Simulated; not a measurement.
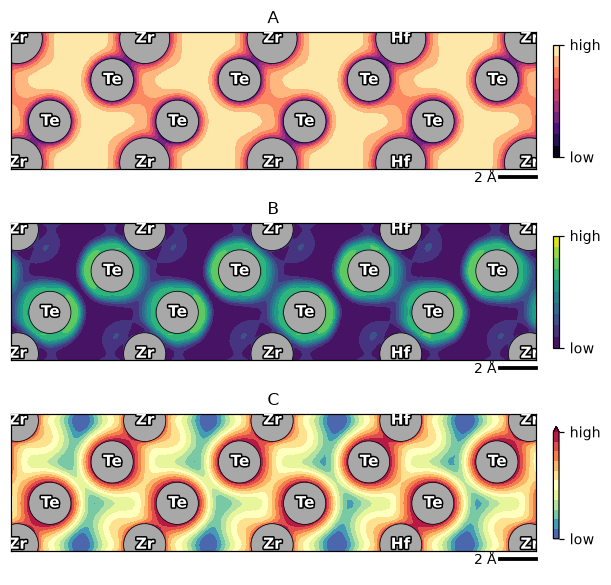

HfZr3Te8: 3 fields on the (110) plane of the conventional cell, with unlabelled colour scales. Grey discs cover the atomic cores.

Space group P-3m1; a structure generated by program, which may or may not match a known phase.

These are results of DFT PBE, scalar-relativistic, plane waves, PAW, not measurements.

### Match the panels to the quantities (electron localisation function, electrostatic potential energy of an electron and valence pseudo-density).

Panel A: electrostatic potential energy of an electron (low next to the atoms, rising into the space between them). Panel B: electron localisation function. Panel C: valence pseudo-density. From the grid: Hf–Te (2.90 Å): ρ is about 0.35 e/Å³ halfway; the ELF peaks at about 0.70 in the valence shell of Te, 1.3 Å from its nucleus, and is about 0.60 at the midpoint. Zr–Te (2.92 Å): the density is about 0.33 e/Å³ at the midpoint; the ELF peaks at about 0.70 in the valence shell of Te, 1.3 Å from its nucleus, and is about 0.55 at the midpoint.

The PBE single point behind this (12 atoms in its input) needed 7.4 min on one thread of Arm Neoverse V2, with a peak memory of 2.3 GiB. Launch command: `dft run input.yaml --threads 1 --pin off --max-ram 2560MiB --backend cpu --events-out ev --progress --plain --runs-dir out`. The host was shared, and the program was a development build.
